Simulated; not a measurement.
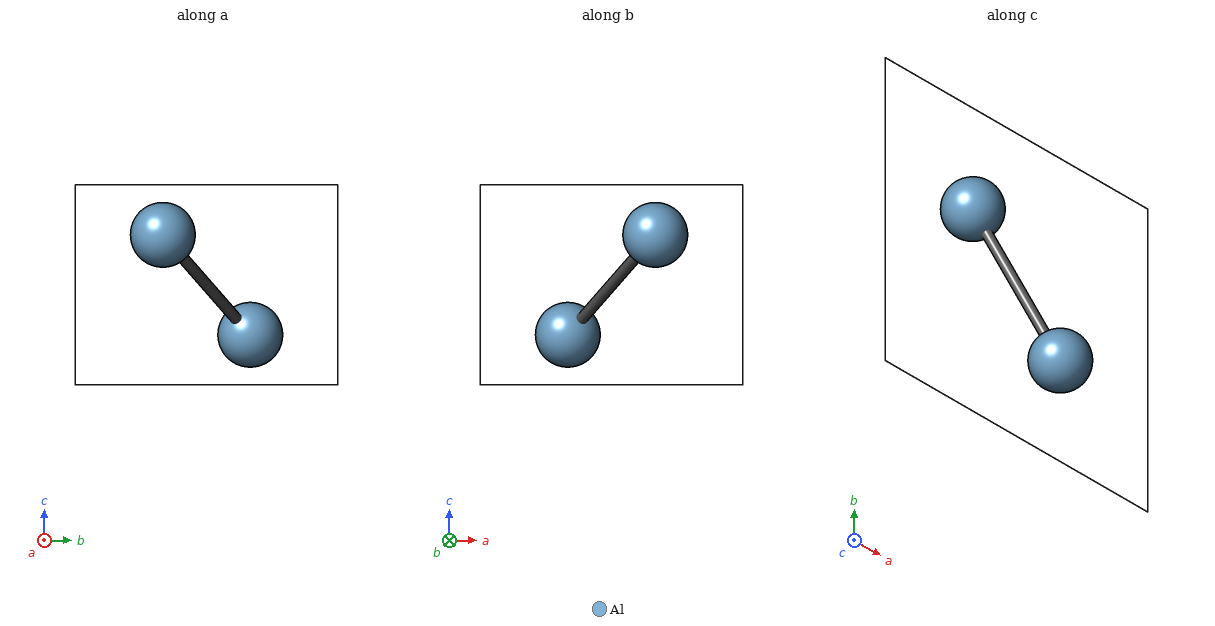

This ball-and-stick model is shown along the a axis, along the b axis and along the c axis. One conventional unit cell is framed, with atoms on its boundary repeated.

Lattice parameters: a = 4.1608 Å, b = 4.1608 Å, c = 2.7453 Å, α = 90.000°, β = 90.000°, γ = 120.000°.

Question: From the views, write a CIF in P1 with every atom of the cell.

Answer:
```cif
data_structure
_symmetry_space_group_name_H-M 'P 1'
_symmetry_Int_Tables_number 1
_cell_length_a 4.1608
_cell_length_b 4.1608
_cell_length_c 2.7453
_cell_angle_alpha 90.000
_cell_angle_beta 90.000
_cell_angle_gamma 120.000
_cell_volume 41.16
loop_
_atom_site_label
_atom_site_type_symbol
_atom_site_fract_x
_atom_site_fract_y
_atom_site_fract_z
_atom_site_occupancy
Al1 Al 0.6667 0.3333 0.7500 1
Al2 Al 0.3333 0.6667 0.2500 1
```

Starting structure: a random cell made by a generator, so it need not be a real form of the element. The structure drawn was relaxed with DFT PBE, scalar-relativistic, plane waves, PAW.

Time and hardware: the PBE cell relaxation behind this (2 atoms in its input) took 97 s of wall time on one thread of Intel Xeon at 2.5 GHz (Skylake/Cascade Lake), with a peak memory of 0.45 GiB. The host was shared with other jobs. The program was a development build.
